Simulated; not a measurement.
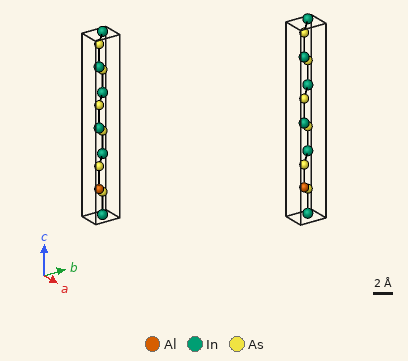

Two geometries of crystalline AlIn5As6 (a generated structure, set up in P3m1) (coarse preliminary run), drawn at one scale. One is the start of a relaxation, the other its converged end. A ball-and-stick model of the cell of the calculation, seen slightly off an axis.

These are results of DFT PBE, scalar-relativistic, plane waves, PAW, not measurements. Settings: plane-wave cutoff 420 eV; k-point mesh 6 × 6 × 1; occupations gaussian; smearing width 0.1 eV; no spin polarisation; cell and atoms relaxed; force threshold 0.04 eV/Å; at most 70 steps.

Q: Which one is relaxed?

A: The right one is the relaxed one. The largest move relative to the cell is that of an As atom, 0.17 Å along +c. Largest moves by element: As 0.17 Å, In 0.13 Å. Al stays in place. Cell: a = b 4.062 → 4.311 Å (+6.1 %), c 20.038 → 21.276 Å (+6.2 %). Volume +19.6 %. Among the contacts that change: As–In 2.500 → 2.689 Å, As–In 2.491 → 2.658 Å, Al–As 2.491 → 2.592 Å, Al–As 2.500 → 2.492 Å. Bond angles that change, for instance: As–Al–As 109.7° → 106.2°, Al–As–In 109.7° → 106.2°, Al–As–Al 109.2° → 112.6°. The space group stays P3m1 (No. 156). After 3 accepted moves (4 points after the start) the energy has fallen by 193 meV per atom. The largest force component goes from 1.6 to 0.03 eV/Å. The pressure goes from 14.20 to 0.04 GPa. At 1 point the geometry stayed and the basis and grid were re-selected for the new cell (energy shift of 1.3 meV per atom at most each time).

The PBE cell relaxation behind this (12 atoms in its input) took 86 s on one thread of Intel Xeon Platinum 8375C (Ice Lake), with a peak memory of 0.72 GiB. Launch command: `dft run input.yaml --threads 1 --pin off --max-ram 2560MiB --backend cpu --events-out ev --progress --plain --runs-dir out`. The host was shared with other jobs. The program was a development build.
